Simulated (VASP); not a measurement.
# Geometry relaxation, with input and output: MgO (part 2 of 3)

Continued. System: MgO (4 atoms in the cell). Method: Kohn-Sham DFT of a periodic cell, LDA, VASP PAW LDA potentials, recommended, no spin polarisation (VASP 6.6.1); cutoff 600 eV, 9×9×5 k-mesh, Gaussian smearing of 0.03 eV. The structure was built on a prototype by a generator; it need not be a known phase.

Geometry of the input (Å; fractional positions):
```
3.2406  0.0000  0.0000
-1.6203  2.8064  0.0000
0.0000  0.0000  5.1917
Mg 0.3333  0.6667  0.5000
Mg 0.6667  0.3333  0.0000
O  0.6667  0.3333  0.3790
O  0.3333  0.6667  0.8790
```

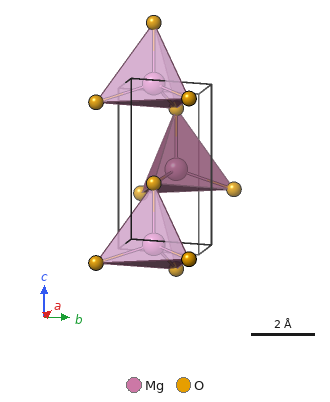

Figure 1. The input geometry (polyhedral view of the cell of the calculation, seen at an oblique angle; polyhedra are completed across the faces of the cell).

Parts of OUTCAR, continued
```
 Following reciprocal coordinates:
            Coordinates               Weight
  0.000000  0.000000  0.000000      1.000000
  0.111111  0.000000  0.000000      6.000000
  0.222222  0.000000  0.000000      6.000000
  0.333333  0.000000  0.000000      6.000000
  0.444444  0.000000  0.000000      6.000000
  0.111111  0.111111  0.000000      6.000000
  0.222222  0.111111  0.000000     12.000000
  0.333333  0.111111  0.000000     12.000000
  0.444444  0.111111  0.000000      6.000000
  0.222222  0.222222  0.000000      6.000000
  0.333333  0.222222  0.000000     12.000000
  0.333333  0.333333  0.000000      2.000000
  0.000000  0.000000  0.200000      2.000000
  0.111111  0.000000  0.200000     12.000000
  0.222222  0.000000  0.200000     12.000000
  0.333333  0.000000  0.200000     12.000000
  0.444444  0.000000  0.200000     12.000000
  0.111111  0.111111  0.200000     12.000000
  0.222222  0.111111  0.200000     24.000000
  0.333333  0.111111  0.200000     24.000000
  0.444444  0.111111  0.200000     12.000000
  0.222222  0.222222  0.200000     12.000000
  0.333333  0.222222  0.200000     24.000000
  0.333333  0.333333  0.200000      4.000000
 [... further k-points ...]
   k-points           NKPTS =     36   k-points in BZ     NKDIM =     36   number of bands    NBANDS=     12
   number of dos      NEDOS =    301   number of ions     NIONS =      4
   total plane-waves  NPLWV =  32928
   dimension x,y,z NGX =    28 NGY =   28 NGZ =   42
   dimension x,y,z NGXF=    56 NGYF=   56 NGZF=   84
   ions per type =               2   2
   NGX,Y,Z   is equivalent  to a cutoff of  14.36, 14.36, 13.45 a.u.
   NGXF,Y,Z  is equivalent  to a cutoff of  28.73, 28.73, 26.90 a.u.
 SYSTEM =  unknown system
   PREC   = accura    normal or accurate (medium, high low for compatibility)
   ISTART =      0    job   : 0-new  1-cont  2-samecut
   ICHARG =      2    charge: 1-file 2-atom 10-const
   ISPIN  =      1    spin polarized calculation?
   LNONCOLLINEAR =      F non collinear calculations
   LSORBIT =      F    spin-orbit coupling
   LASPH  =      T    aspherical Exc in radial PAW
   ENCUT  =  600.0 eV  44.10 Ry    6.64 a.u.   6.47  6.47 10.37*2*pi/ulx,y,z
   NELM   =     80;   NELMIN=  2; NELMDL= -5     # of ELM steps
   EDIFF  = 0.1E-05   stopping-criterion for ELM
   LREAL  =      F    real-space projection
   EDIFFG = -.1E-01   stopping-criterion for IOM
   NSW    =     90    number of steps for IOM
   IBRION =      2    ionic relax: 0-MD 1-quasi-New 2-CG
   NFREE  =      1    steps in history (QN), initial steepest desc. (CG)
   ISIF   =      3    stress and relaxation
   ISYM   =      2    0-nonsym 1-usesym 2-fastsym
   POTIM  = 0.5000    time-step for ionic-motion
   TEBEG  =    0.0;   TEEND  =   0.0 temperature during run
   PSTRESS=    0.0 pullay stress
   NELECT =      16.0000    total number of electrons
   NUPDOWN=      -1.0000    fix difference up-down
   EMIN   =  10.00;   EMAX   =-10.00  energy-range for DOS
   EFERMI =   0.00;   METHOD = LEGACY
   ISMEAR =     0;   SIGMA  =   0.03  broadening in eV -4-tet -1-fermi 0-gaus
   EFERMI_NEDOS =   21; number of points for ismear=-14 and -15
   IALGO  =     38    algorithm
   IMIX   =      4    mixing-type and parameters
     AMIX     =   0.40;   BMIX     =  1.00
     AMIX_MAG =   1.60;   BMIX_MAG =  1.00
  volume/ion in A,a.u.               =      11.80        79.66
  Fermi-wavevector in a.u.,A,eV,Ry     =   1.141351  2.156842 17.724080  1.302683
  Thomas-Fermi vector in A             =   2.278052
   LORBIT       =      0    0 simple, 1 ext, 2 COOP (PROOUT), +10 PAW based schemes
   GGA     = CA    functional components
   LHFCALC =     F    Hartree Fock is set to
   AEXX    =    0.0000 exact exchange contribution
   IVDW    =     0    specifies the selected vdW correction
   LEPSILON=     F    determine dielectric tensor
   LRPA    =     F    only Hartree local field effects (RPA)
 conjugate gradient relaxation of ions
 non-spin polarized calculation
 Gauss-broadening in eV      SIGMA  =   0.03
  energy-cutoff  :      600.00
  volume of cell :       47.22
 maximum number of plane-waves:      1595
 NGX is ok and might be reduce to    28
   NGX = 13   NGY = 13   NGZ = 21

--------------------------------------- Ionic step        1  -------------------------------------------

 number of electron      15.9999996 magnetization

 Free energy of the ion-electron system (eV)
  ---------------------------------------------------
  ext. energy  EPLUGINS =         0.00000000
  ---------------------------------------------------
  free energy    TOTEN  =       -26.22724368 eV

  energy without entropy =      -26.22724368  energy(sigma->0) =      -26.22724368

------------------------ aborting loop because EDIFF is reached ----------------------------------------

  FORCE on cell =-STRESS in cart. coord.  units (eV):
  Direction    XX          YY          ZZ          XY          YZ          ZX
  --------------------------------------------------------------------------------------
  -------------------------------------------------------------------------------------
  Total       -1.2177598     -1.2177598     -1.5574339      0.0000000     -0.0000000     -0.0000000
  in kB      -41.3224383    -41.3224383    -52.8486526      0.0000000     -0.0000000     -0.0000000
  external PRESSURE =     -45.1645097 kB  Pullay stress =       0.0000000 kB

 VOLUME and BASIS-vectors are now :
 -----------------------------------------------------------------------------
  energy-cutoff  :      600.00
  volume of cell :       47.22
      direct lattice vectors                 reciprocal lattice vectors
     3.240576000  0.000000000  0.000000000     0.308587115  0.178162854  0.000000000
    -1.620288000  2.806421140  0.000000000     0.000000000  0.356325708  0.000000000
     0.000000000  0.000000000  5.191719490     0.000000000  0.000000000  0.192614413

 POSITION                                       TOTAL-FORCE (eV/Angst)
 -----------------------------------------------------------------------------------
     -0.00000      1.87095      2.59586         0.000000      0.000000     -0.149010
      1.62029      0.93547      0.00000         0.000000      0.000000     -0.149010
      1.62029      0.93547      1.96771         0.000000     -0.000000      0.149010
     -0.00000      1.87095      4.56357        -0.000000      0.000000      0.149010
 -----------------------------------------------------------------------------------
    total drift:                                0.000003     -0.000002      0.000785

  FREE ENERGIE OF THE ION-ELECTRON SYSTEM (eV)
  ---------------------------------------------------
  free  energy   TOTEN  =       -26.2272436848 eV

  energy  without entropy=      -26.2272436848  energy(sigma->0) =      -26.22724368

--------------------------------------- Ionic step        2  -------------------------------------------

 number of electron      16.0000000 magnetization

------------------------ aborting loop because EDIFF is reached ----------------------------------------

  FORCE on cell =-STRESS in cart. coord.  units (eV):
  Direction    XX          YY          ZZ          XY          YZ          ZX
  --------------------------------------------------------------------------------------
  -------------------------------------------------------------------------------------
  Total        0.7135774      0.7135774      0.0921045     -0.0000000      0.0000000      0.0000000
  in kB       25.4186344     25.4186344      3.2808920     -0.0000000      0.0000000      0.0000000
  external PRESSURE =      18.0393869 kB  Pullay stress =       0.0000000 kB

 VOLUME and BASIS-vectors are now :
 -----------------------------------------------------------------------------
  energy-cutoff  :      600.00
  volume of cell :       44.98
      direct lattice vectors                 reciprocal lattice vectors
     3.192981689  0.000000000 -0.000000000     0.313186888  0.180818534 -0.000000000
    -1.596490845  2.765203258  0.000000000    -0.000000000  0.361637069  0.000000000
     0.000000000 -0.000000000  5.094199863     0.000000000  0.000000000  0.196301682

 POSITION                                       TOTAL-FORCE (eV/Angst)
 -----------------------------------------------------------------------------------
     -0.00000      1.84347      2.54005        -0.000000      0.000000     -0.094793
      1.59649      0.92173      5.08715        -0.000000      0.000000     -0.094793
      1.59649      0.92173      1.93781         0.000000     -0.000000      0.094793
     -0.00000      1.84347      4.48491         0.000000     -0.000000      0.094793
 -----------------------------------------------------------------------------------
    total drift:                                0.000003     -0.000002      0.003409

  FREE ENERGIE OF THE ION-ELECTRON SYSTEM (eV)
  ---------------------------------------------------
  free  energy   TOTEN  =       -26.2528374501 eV

  energy  without entropy=      -26.2528374501  energy(sigma->0) =      -26.25283745

--------------------------------------- Ionic step        3  -------------------------------------------

 number of electron      15.9999999 magnetization

------------------------ aborting loop because EDIFF is reached ----------------------------------------

  FORCE on cell =-STRESS in cart. coord.  units (eV):
  Direction    XX          YY          ZZ          XY          YZ          ZX
  --------------------------------------------------------------------------------------
  -------------------------------------------------------------------------------------
  Total        0.2715052      0.2715052     -0.2779457      0.0000000      0.0000000     -0.0000000
  in kB        9.5711364      9.5711364     -9.7981756      0.0000000      0.0000000     -0.0000000
  external PRESSURE =       3.1146991 kB  Pullay stress =       0.0000000 kB

 VOLUME and BASIS-vectors are now :
 -----------------------------------------------------------------------------
  energy-cutoff  :      600.00
  volume of cell :       45.45
      direct lattice vectors                 reciprocal lattice vectors
     3.203130950  0.000000000 -0.000000000     0.312194542  0.180245603 -0.000000000
    -1.601565475  2.773992775  0.000000000    -0.000000000  0.360491206  0.000000000
     0.000000000 -0.000000000  5.114995460     0.000000000  0.000000000  0.195503595

 POSITION                                       TOTAL-FORCE (eV/Angst)
 -----------------------------------------------------------------------------------
     -0.00000      1.84933      2.55195        -0.000000      0.000000     -0.106731
      1.60157      0.92466      5.10945        -0.000000      0.000000     -0.106731
      1.60157      0.92466      1.94418         0.000000     -0.000000      0.106731
     -0.00000      1.84933      4.50168         0.000000     -0.000000      0.106731
 -----------------------------------------------------------------------------------
    total drift:                                0.000003     -0.000002     -0.000750

  FREE ENERGIE OF THE ION-ELECTRON SYSTEM (eV)
  ---------------------------------------------------
  free  energy   TOTEN  =       -26.2549149353 eV

  energy  without entropy=      -26.2549149353  energy(sigma->0) =      -26.25491494

--------------------------------------- Ionic step        4  -------------------------------------------

 number of electron      15.9999999 magnetization

------------------------ aborting loop because EDIFF is reached ----------------------------------------

  FORCE on cell =-STRESS in cart. coord.  units (eV):
  Direction    XX          YY          ZZ          XY          YZ          ZX
  --------------------------------------------------------------------------------------
  -------------------------------------------------------------------------------------
  Total        0.2207275      0.2207275     -0.2420113     -0.0000000      0.0000000     -0.0000000
  in kB        7.7811893      7.7811893     -8.5314947     -0.0000000      0.0000000     -0.0000000
  external PRESSURE =       2.3436280 kB  Pullay stress =       0.0000000 kB

 VOLUME and BASIS-vectors are now :
 -----------------------------------------------------------------------------
  energy-cutoff  :      600.00
  volume of cell :       45.45
      direct lattice vectors                 reciprocal lattice vectors
     3.210187536  0.000000000 -0.000000000     0.311508281  0.179849390  0.000000000
    -1.605093768  2.780103958  0.000000000    -0.000000000  0.359698779  0.000000000
    -0.000000000 -0.000000000  5.092484291     0.000000000  0.000000000  0.196367812

 POSITION                                       TOTAL-FORCE (eV/Angst)
 -----------------------------------------------------------------------------------
     -0.00000      1.85340      2.53536         0.000000      0.000000     -0.085104
      1.60509      0.92670      5.08160         0.000000      0.000000     -0.085104
      1.60509      0.92670      1.94098        -0.000000     -0.000000      0.085104
     -0.00000      1.85340      4.48723        -0.000000     -0.000000      0.085104
 -----------------------------------------------------------------------------------
    total drift:                                0.000003     -0.000002      0.000300

  FREE ENERGIE OF THE ION-ELECTRON SYSTEM (eV)
  ---------------------------------------------------
  free  energy   TOTEN  =       -26.2591959503 eV

  energy  without entropy=      -26.2591959503  energy(sigma->0) =      -26.25919595

--------------------------------------- Ionic step        5  -------------------------------------------

 number of electron      15.9999999 magnetization
```

The LDA cell relaxation behind this (4 atoms in its input) took 41 s of wall time on one MPI rank of Intel Xeon 6975P-C (Granite Rapids). Command: `mpirun -np 1 vasp_std > vasp.out`. The host was shared with other jobs.
